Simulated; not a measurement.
**Run report: TaN, geometry relaxation (part 3 of 3)**

Continued. System: TaN (P-6m2, 16 atoms in the cell). Method: DFT PBE, scalar-relativistic, plane waves, PAW, no spin polarisation; cutoff 420 eV, 12×12×3 k-mesh, Gaussian smearing of 0.1 eV. The structure was built on a prototype by a generator; it need not be a known phase. It belongs to a series of runs on one base structure; here: stacking ABCBCBCB.

Geometry of the input (Å; fractional positions):
```
3.1299  0.0000  0.0000
-1.5649  2.7105  0.0000
0.0000  0.0000  20.3163
Ta 0.0000  0.0000  0.0000
N  0.6667  0.3333  0.0625
Ta 0.3333  0.6667  0.1250
N  0.0000  0.0000  0.1875
Ta 0.6667  0.3333  0.2500
N  0.0000  0.0000  0.3125
Ta 0.3333  0.6667  0.3750
N  0.0000  0.0000  0.4375
Ta 0.6667  0.3333  0.5000
N  0.0000  0.0000  0.5625
Ta 0.3333  0.6667  0.6250
N  0.0000  0.0000  0.6875
Ta 0.6667  0.3333  0.7500
N  0.0000  0.0000  0.8125
Ta 0.3333  0.6667  0.8750
N  0.6667  0.3333  0.9375
```

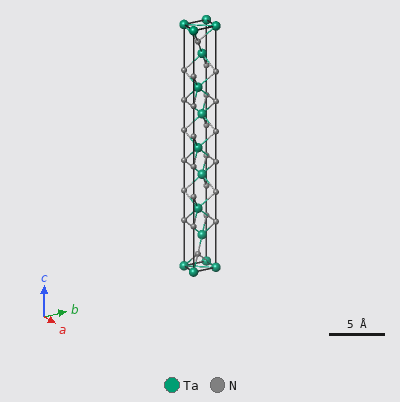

The geometry at step 6 of the log (ball-and-stick view of the cell of the calculation, seen slightly off an axis).

## Output, continued
```
--- Relaxed structure (8 steps of the walk, 8 accepted, 2 SCFs on fresh bases) ---
  F+E_penalty+E_count = -82545.53614939 eV   max|allowed force component| = 1.702e-3 eV/Å   (the final SCF, on the basis selected at the relaxed cell)
  cell:  # Å, volume = 172.1901 Å³
    - [2.9738751855231658, -2.7428695729585022e-11, 3.286507639022024e-18]
    - [-1.4869375927378288, 2.5754514583609365, -1.6432538194847573e-18]
    - [2.1333085020644766e-17, 2.671733999107145e-32, 22.481849874178575]
  atoms:
    - { symbol: Ta, position: [-1.8070036208226385e-17, 1.6190752442315567e-17, -1.976209639290387e-20] }
    - { symbol: N, position: [0.6666666666666666, 0.33333333333333337, 0.060304111771256864] }
    - { symbol: Ta, position: [0.33333333333333326, 0.6666666666666666, 0.12477874679108245] }
    - { symbol: N, position: [-1.7821973890709512e-17, 1.619075244231821e-17, 0.18956529835544556] }
    - { symbol: Ta, position: [0.6666666666666666, 0.33333333333333337, 0.24962626753610095] }
    - { symbol: N, position: [-1.805959265696152e-17, 1.6190752442315678e-17, 0.31258695012393745] }
    - { symbol: Ta, position: [0.33333333333333326, 0.6666666666666666, 0.3749599175663707] }
    - { symbol: N, position: [-1.806832767854765e-17, 1.6190752442315586e-17, 0.43751422474630974] }
    - { symbol: Ta, position: [0.6666666666666666, 0.33333333333333337, 0.5] }
    - { symbol: N, position: [-1.8071744737905094e-17, 1.619075244231555e-17, 0.5624857752536901] }
    - { symbol: Ta, position: [0.33333333333333326, 0.6666666666666666, 0.6250400824336292] }
    - { symbol: N, position: [-1.8080479759491224e-17, 1.6190752442315456e-17, 0.6874130498760626] }
    - { symbol: Ta, position: [0.6666666666666666, 0.33333333333333337, 0.7503737324638989] }
    - { symbol: N, position: [-1.8318098525743224e-17, 1.6190752442312923e-17, 0.8104347016445544] }
    - { symbol: Ta, position: [0.33333333333333326, 0.6666666666666666, 0.8752212532089174] }
    - { symbol: N, position: [0.6666666666666666, 0.33333333333333337, 0.9396958882287432] }
--- Löwdin populations: 16 sites ---
  site symbol       q [e]
     0     Ta     12.1727
     1      N      5.7125
     2     Ta     12.2411
     3      N      5.7078
     4     Ta     12.1934
     5      N      5.7072
     6     Ta     12.2122
     7      N      5.7012
     8     Ta     12.2122
     9      N      5.7012
    10     Ta     12.2122
    11      N      5.7072
    12     Ta     12.1934
    13      N      5.7078
    14     Ta     12.2411
    15      N      5.7125
  spilling = 0.004614 (of n_electrons = 144.000000)
```

## File populations.tsv
```
# site	symbol	l	j	q
# orbitals = lowdin
# n_electrons = 144.000000
# spilling = 0.004614
0	Ta	0_5S	-	1.951552
0	Ta	0_6S	-	0.509591
0	Ta	1_5P	-	5.983799
0	Ta	2_5D	-	3.727777
1	N	0_2S	-	1.473309
1	N	1_2P	-	4.239165
2	Ta	0_5S	-	1.954147
2	Ta	0_6S	-	0.489034
2	Ta	1_5P	-	5.983344
2	Ta	2_5D	-	3.814595
3	N	0_2S	-	1.471702
3	N	1_2P	-	4.236071
4	Ta	0_5S	-	1.952444
4	Ta	0_6S	-	0.511099
4	Ta	1_5P	-	5.984350
4	Ta	2_5D	-	3.745505
5	N	0_2S	-	1.470997
5	N	1_2P	-	4.236224
6	Ta	0_5S	-	1.953094
6	Ta	0_6S	-	0.511863
6	Ta	1_5P	-	5.984802
6	Ta	2_5D	-	3.762410
7	N	0_2S	-	1.467702
7	N	1_2P	-	4.233486
8	Ta	0_5S	-	1.953050
8	Ta	0_6S	-	0.512073
8	Ta	1_5P	-	5.984814
8	Ta	2_5D	-	3.762256
9	N	0_2S	-	1.467702
9	N	1_2P	-	4.233486
10	Ta	0_5S	-	1.953094
10	Ta	0_6S	-	0.511863
10	Ta	1_5P	-	5.984802
10	Ta	2_5D	-	3.762410
11	N	0_2S	-	1.470997
11	N	1_2P	-	4.236224
12	Ta	0_5S	-	1.952444
12	Ta	0_6S	-	0.511099
12	Ta	1_5P	-	5.984350
12	Ta	2_5D	-	3.745505
13	N	0_2S	-	1.471702
13	N	1_2P	-	4.236071
14	Ta	0_5S	-	1.954147
14	Ta	0_6S	-	0.489034
14	Ta	1_5P	-	5.983344
14	Ta	2_5D	-	3.814595
15	N	0_2S	-	1.473309
15	N	1_2P	-	4.239165
```

## Trajectory as extended XYZ (Å, eV, eV/Å), 10 frames, from step=1 to step=10
```
16
Lattice="3.1299 0.0000 0.0000 -1.5649 2.7105 0.0000 0.0000 0.0000 20.3163" Properties=species:S:1:pos:R:3:forces:R:3 step=1 energy=-82543.00432 pressure_GPa=0.84
Ta    0.0000    0.0000    0.0000    0.0000   0.0000   0.0000
N     1.5649    0.9035    1.2698    0.0000   0.0000   0.4281
Ta    0.0000    1.8070    2.5395    0.0000   0.0000  -0.2834
N     0.0000    0.0000    3.8093    0.0000   0.0000  -0.1040
Ta    1.5649    0.9035    5.0791    0.0000   0.0000  -1.2394
N     0.0000    0.0000    6.3489    0.0000   0.0000   0.1157
Ta    0.0000    1.8070    7.6186    0.0000   0.0000   0.0023
N     0.0000    0.0000    8.8884    0.0000   0.0000   0.0104
Ta    1.5649    0.9035   10.1582    0.0000   0.0000   0.0000
N     0.0000    0.0000   11.4279    0.0000   0.0000  -0.0104
Ta    0.0000    1.8070   12.6977    0.0000   0.0000  -0.0023
N     0.0000    0.0000   13.9675    0.0000   0.0000  -0.1157
Ta    1.5649    0.9035   15.2373    0.0000   0.0000   1.2394
N     0.0000    0.0000   16.5070    0.0000   0.0000   0.1040
Ta    0.0000    1.8070   17.7768    0.0000   0.0000   0.2834
N     1.5649    0.9035   19.0466    0.0000   0.0000  -0.4281
16
Lattice="3.0555 0.0000 0.0000 -1.5278 2.6462 0.0000 0.0000 0.0000 21.3112" Properties=species:S:1:pos:R:3:forces:R:3 step=2 energy=-82544.73130 pressure_GPa=-0.44
Ta    0.0000    0.0000    0.0000    0.0000   0.0000   0.0000
N     1.5278    0.8821    1.3385    0.0000   0.0000  -0.4405
Ta    0.0000    1.7641    2.6524    0.0000   0.0000  -0.2853
N     0.0000    0.0000    3.9794    0.0000   0.0000   0.4076
Ta    1.5278    0.8821    5.2839    0.0000   0.0000  -0.2779
N     0.0000    0.0000    6.6495    0.0000   0.0000  -0.0919
Ta    0.0000    1.7641    7.9882    0.0000   0.0000  -0.2166
N     0.0000    0.0000    9.3228    0.0000   0.0000  -0.0609
Ta    1.5278    0.8821   10.6556    0.0000   0.0000   0.0000
N     0.0000    0.0000   11.9884    0.0000   0.0000   0.0609
Ta    0.0000    1.7641   13.3230    0.0000   0.0000   0.2166
N     0.0000    0.0000   14.6616    0.0000   0.0000   0.0919
Ta    1.5278    0.8821   16.0273    0.0000   0.0000   0.2779
N     0.0000    0.0000   17.3318    0.0000   0.0000  -0.4076
Ta    0.0000    1.7641   18.6588    0.0000   0.0000   0.2853
N     1.5278    0.8821   19.9726    0.0000   0.0000   0.4405
16
Lattice="2.9724 0.0000 0.0000 -1.4862 2.5742 0.0000 0.0000 0.0000 22.3019" Properties=species:S:1:pos:R:3:forces:R:3 step=3 energy=-82545.40790 pressure_GPa=2.70
Ta    0.0000    0.0000    0.0000    0.0000   0.0000   0.0000
N     1.4862    0.8581    1.3784    0.0000   0.0000  -0.7217
Ta    0.0000    1.7161    2.7607    0.0000   0.0000   0.2242
N     0.0000    0.0000    4.1822    0.0000   0.0000   0.1686
Ta    1.4862    0.8581    5.5194    0.0000   0.0000   0.4682
N     0.0000    0.0000    6.9528    0.0000   0.0000  -0.2652
Ta    0.0000    1.7161    8.3454    0.0000   0.0000   0.0049
N     0.0000    0.0000    9.7479    0.0000   0.0000   0.0147
Ta    1.4862    0.8581   11.1510    0.0000   0.0000   0.0000
N     0.0000    0.0000   12.5540    0.0000   0.0000  -0.0147
Ta    0.0000    1.7161   13.9565    0.0000   0.0000  -0.0049
N     0.0000    0.0000   15.3491    0.0000   0.0000   0.2652
Ta    1.4862    0.8581   16.7825    0.0000   0.0000  -0.4682
N     0.0000    0.0000   18.1197    0.0000   0.0000  -0.1686
Ta    0.0000    1.7161   19.5412    0.0000   0.0000  -0.2242
N     1.4862    0.8581   20.9235    0.0000   0.0000   0.7217
16
Lattice="2.9783 0.0000 0.0000 -1.4891 2.5792 0.0000 0.0000 0.0000 22.4195" Properties=species:S:1:pos:R:3:forces:R:3 step=4 energy=-82545.45364 pressure_GPa=-0.51
Ta    0.0000    0.0000    0.0000    0.0000   0.0000   0.0000
N     1.4891    0.8597    1.3718    0.0000   0.0000  -0.4026
Ta    0.0000    1.7195    2.7874    0.0000   0.0000   0.1746
N     0.0000    0.0000    4.2324    0.0000   0.0000   0.0704
Ta    1.4891    0.8597    5.5802    0.0000   0.0000   0.0947
N     0.0000    0.0000    7.0014    0.0000   0.0000  -0.1140
Ta    0.0000    1.7195    8.3977    0.0000   0.0000   0.0717
N     0.0000    0.0000    9.8039    0.0000   0.0000   0.0115
Ta    1.4891    0.8597   11.2098    0.0000   0.0000   0.0000
N     0.0000    0.0000   12.6157    0.0000   0.0000  -0.0115
Ta    0.0000    1.7195   14.0218    0.0000   0.0000  -0.0717
N     0.0000    0.0000   15.4181    0.0000   0.0000   0.1140
Ta    1.4891    0.8597   16.8394    0.0000   0.0000  -0.0947
N     0.0000    0.0000   18.1871    0.0000   0.0000  -0.0704
Ta    0.0000    1.7195   19.6321    0.0000   0.0000  -0.1746
N     1.4891    0.8597   21.0477    0.0000   0.0000   0.4026
16
Lattice="2.9772 0.0000 0.0000 -1.4886 2.5783 0.0000 0.0000 0.0000 22.3997" Properties=species:S:1:pos:R:3:forces:R:3 step=5 energy=-82545.46617 pressure_GPa=0.06
Ta    0.0000    0.0000    0.0000    0.0000   0.0000   0.0000
N     1.4886    0.8594    1.3495    0.0000   0.0000   0.0289
Ta    0.0000    1.7189    2.7923    0.0000   0.0000  -0.0214
N     0.0000    0.0000    4.2393    0.0000   0.0000   0.0277
Ta    1.4886    0.8594    5.5863    0.0000   0.0000  -0.0138
N     0.0000    0.0000    6.9972    0.0000   0.0000   0.0117
Ta    0.0000    1.7189    8.3962    0.0000   0.0000   0.0059
N     0.0000    0.0000    9.7986    0.0000   0.0000  -0.0017
Ta    1.4886    0.8594   11.1999    0.0000   0.0000   0.0000
N     0.0000    0.0000   12.6011    0.0000   0.0000   0.0017
Ta    0.0000    1.7189   14.0036    0.0000   0.0000  -0.0059
N     0.0000    0.0000   15.4026    0.0000   0.0000  -0.0117
Ta    1.4886    0.8594   16.8134    0.0000   0.0000   0.0138
N     0.0000    0.0000   18.1604    0.0000   0.0000  -0.0277
Ta    0.0000    1.7189   19.6074    0.0000   0.0000   0.0214
N     1.4886    0.8594   21.0502    0.0000   0.0000  -0.0289
16
Lattice="2.9767 0.0000 0.0000 -1.4884 2.5779 0.0000 0.0000 0.0000 22.4132" Properties=species:S:1:pos:R:3:forces:R:3 step=6 energy=-82545.46622 pressure_GPa=-0.03
Ta    0.0000    0.0000    0.0000    0.0000   0.0000   0.0000
N     1.4884    0.8593    1.3523    0.0000   0.0000  -0.0026
Ta    0.0000    1.7186    2.7949    0.0000   0.0000  -0.0008
N     0.0000    0.0000    4.2446    0.0000   0.0000   0.0096
Ta    1.4884    0.8593    5.5915    0.0000   0.0000  -0.0072
N     0.0000    0.0000    7.0035    0.0000   0.0000   0.0062
Ta    0.0000    1.7186    8.4029    0.0000   0.0000  -0.0090
N     0.0000    0.0000    9.8051    0.0000   0.0000   0.0032
Ta    1.4884    0.8593   11.2066    0.0000   0.0000   0.0000
N     0.0000    0.0000   12.6081    0.0000   0.0000  -0.0032
Ta    0.0000    1.7186   14.0104    0.0000   0.0000   0.0090
N     0.0000    0.0000   15.4097    0.0000   0.0000  -0.0062
Ta    1.4884    0.8593   16.8217    0.0000   0.0000   0.0072
N     0.0000    0.0000   18.1686    0.0000   0.0000  -0.0096
Ta    0.0000    1.7186   19.6183    0.0000   0.0000   0.0008
N     1.4884    0.8593   21.0610    0.0000   0.0000   0.0026
16
Lattice="2.9767 0.0000 0.0000 -1.4884 2.5779 0.0000 0.0000 0.0000 22.4132" Properties=species:S:1:pos:R:3:forces:R:3 step=7 energy=-82545.53390 pressure_GPa=0.34
Ta    0.0000    0.0000    0.0000    0.0000   0.0000   0.0000
N     1.4884    0.8593    1.3523    0.0000   0.0000  -0.0046
Ta    0.0000    1.7186    2.7949    0.0000   0.0000  -0.0005
N     0.0000    0.0000    4.2446    0.0000   0.0000   0.0140
Ta    1.4884    0.8593    5.5915    0.0000   0.0000  -0.0064
N     0.0000    0.0000    7.0035    0.0000   0.0000   0.0064
Ta    0.0000    1.7186    8.4029    0.0000   0.0000  -0.0088
N     0.0000    0.0000    9.8051    0.0000   0.0000   0.0032
Ta    1.4884    0.8593   11.2066    0.0000   0.0000   0.0000
N     0.0000    0.0000   12.6081    0.0000   0.0000  -0.0032
Ta    0.0000    1.7186   14.0104    0.0000   0.0000   0.0088
N     0.0000    0.0000   15.4097    0.0000   0.0000  -0.0064
Ta    1.4884    0.8593   16.8217    0.0000   0.0000   0.0064
N     0.0000    0.0000   18.1686    0.0000   0.0000  -0.0140
Ta    0.0000    1.7186   19.6183    0.0000   0.0000   0.0005
N     1.4884    0.8593   21.0610    0.0000   0.0000   0.0046
16
Lattice="2.9737 0.0000 0.0000 -1.4869 2.5753 0.0000 0.0000 0.0000 22.4914" Properties=species:S:1:pos:R:3:forces:R:3 step=8 energy=-82545.53536 pressure_GPa=-0.10
Ta    0.0000    0.0000    0.0000    0.0000   0.0000   0.0000
N     1.4869    0.8584    1.3568    0.0000   0.0000  -0.0132
Ta    0.0000    1.7169    2.8059    0.0000   0.0000   0.0041
N     0.0000    0.0000    4.2628    0.0000   0.0000  -0.0019
Ta    1.4869    0.8584    5.6130    0.0000   0.0000   0.0211
N     0.0000    0.0000    7.0299    0.0000   0.0000  -0.0058
Ta    0.0000    1.7169    8.4328    0.0000   0.0000   0.0003
N     0.0000    0.0000    9.8399    0.0000   0.0000   0.0032
Ta    1.4869    0.8584   11.2457    0.0000   0.0000   0.0000
N     0.0000    0.0000   12.6515    0.0000   0.0000  -0.0032
Ta    0.0000    1.7169   14.0586    0.0000   0.0000  -0.0003
N     0.0000    0.0000   15.4614    0.0000   0.0000   0.0058
Ta    1.4869    0.8584   16.8783    0.0000   0.0000  -0.0211
N     0.0000    0.0000   18.2286    0.0000   0.0000   0.0019
Ta    0.0000    1.7169   19.6855    0.0000   0.0000  -0.0041
N     1.4869    0.8584   21.1346    0.0000   0.0000   0.0132
16
Lattice="2.9739 0.0000 0.0000 -1.4869 2.5755 0.0000 0.0000 0.0000 22.4819" Properties=species:S:1:pos:R:3:forces:R:3 step=9 energy=-82545.53561 pressure_GPa=0.00
Ta    0.0000    0.0000    0.0000    0.0000   0.0000   0.0000
N     1.4869    0.8585    1.3557    0.0000   0.0000   0.0008
Ta    0.0000    1.7170    2.8053    0.0000   0.0000   0.0006
N     0.0000    0.0000    4.2618    0.0000   0.0000  -0.0006
Ta    1.4869    0.8585    5.6121    0.0000   0.0000  -0.0010
N     0.0000    0.0000    7.0275    0.0000   0.0000   0.0011
Ta    0.0000    1.7170    8.4298    0.0000   0.0000   0.0018
N     0.0000    0.0000    9.8361    0.0000   0.0000  -0.0003
Ta    1.4869    0.8585   11.2409    0.0000   0.0000   0.0000
N     0.0000    0.0000   12.6457    0.0000   0.0000   0.0003
Ta    0.0000    1.7170   14.0521    0.0000   0.0000  -0.0018
N     0.0000    0.0000   15.4543    0.0000   0.0000  -0.0011
Ta    1.4869    0.8585   16.8698    0.0000   0.0000   0.0010
N     0.0000    0.0000   18.2201    0.0000   0.0000   0.0006
Ta    0.0000    1.7170   19.6766    0.0000   0.0000  -0.0006
N     1.4869    0.8585   21.1261    0.0000   0.0000  -0.0008
16
Lattice="2.9739 0.0000 0.0000 -1.4869 2.5755 0.0000 0.0000 0.0000 22.4819" Properties=species:S:1:pos:R:3:forces:R:3 step=10 energy=-82545.53615 pressure_GPa=0.00
Ta    0.0000    0.0000    0.0000    0.0000   0.0000   0.0000
N     1.4869    0.8585    1.3557    0.0000   0.0000   0.0008
Ta    0.0000    1.7170    2.8053    0.0000   0.0000   0.0005
N     0.0000    0.0000    4.2618    0.0000   0.0000  -0.0005
Ta    1.4869    0.8585    5.6121    0.0000   0.0000  -0.0010
N     0.0000    0.0000    7.0275    0.0000   0.0000   0.0012
Ta    0.0000    1.7170    8.4298    0.0000   0.0000   0.0017
N     0.0000    0.0000    9.8361    0.0000   0.0000  -0.0002
Ta    1.4869    0.8585   11.2409    0.0000   0.0000   0.0000
N     0.0000    0.0000   12.6457    0.0000   0.0000   0.0002
Ta    0.0000    1.7170   14.0521    0.0000   0.0000  -0.0017
N     0.0000    0.0000   15.4543    0.0000   0.0000  -0.0012
Ta    1.4869    0.8585   16.8698    0.0000   0.0000   0.0010
N     0.0000    0.0000   18.2201    0.0000   0.0000   0.0005
Ta    0.0000    1.7170   19.6766    0.0000   0.0000  -0.0005
N     1.4869    0.8585   21.1261    0.0000   0.0000  -0.0008
```

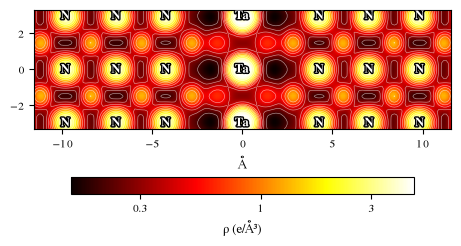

Valence pseudo-density on the (11̄0) plane of the conventional cell. Atoms in the plane: Ta and N. Ta–Ta (2.97 Å): ρ at the midpoint is about 0.29 e/Å³. Away from the nuclei the density in this plane falls to 0.15 e/Å³ at its lowest. In a PAW calculation such maps are meaningful between the atoms, not at the nuclei.

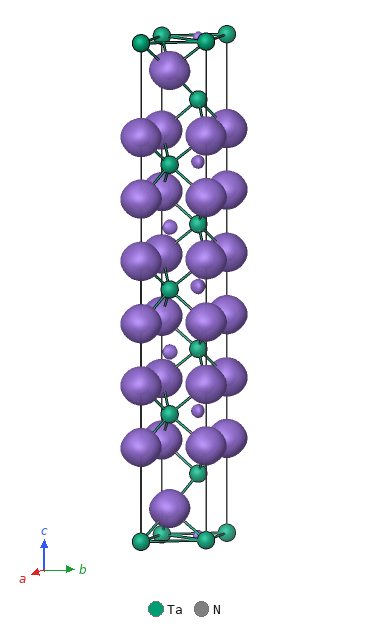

Isosurface of the electron localisation function at 0.65 (purple), seen slightly off an axis. Core shells and regions of very low density are left out. Sticks mark near contacts. The outline is the cell set on symmetry axes. Values along some short contacts: Ta–N (2.18 Å): the ELF is about 0.20 at the midpoint; no shared pair; the contact is polar. Ta–Ta (2.97 Å): the ELF is about 0.30 at the midpoint; no shared electron pair.

## Summary

| quantity | value |
| --- | --- |
| outcome | converged |
| space group (tolerance 0.01 Å) | P-6m2 (187) |
| electrons treated | 144 |
| free energy | −82545.5361 eV |
| Fermi energy | 20.963 eV |
| gap on the k-point mesh | none (metallic) |
| pressure | 0.00 GPa |
| final volume | 172.19 Å³ |
| largest force (length of the vector) at the end | 0.002 eV/Å |
| final cell | a = 2.974 Å, b = 2.974 Å, c = 22.482 Å, α = 90.00°, β = 90.00°, γ = 120.00° |
| wall time | 11 min |
| peak memory | 0.7 GiB |

## Notes

Spin–orbit coupling is left out, which matters for Ta.

Hardware used: one thread of Arm Neoverse V2. The host was shared, and the program was a development build.
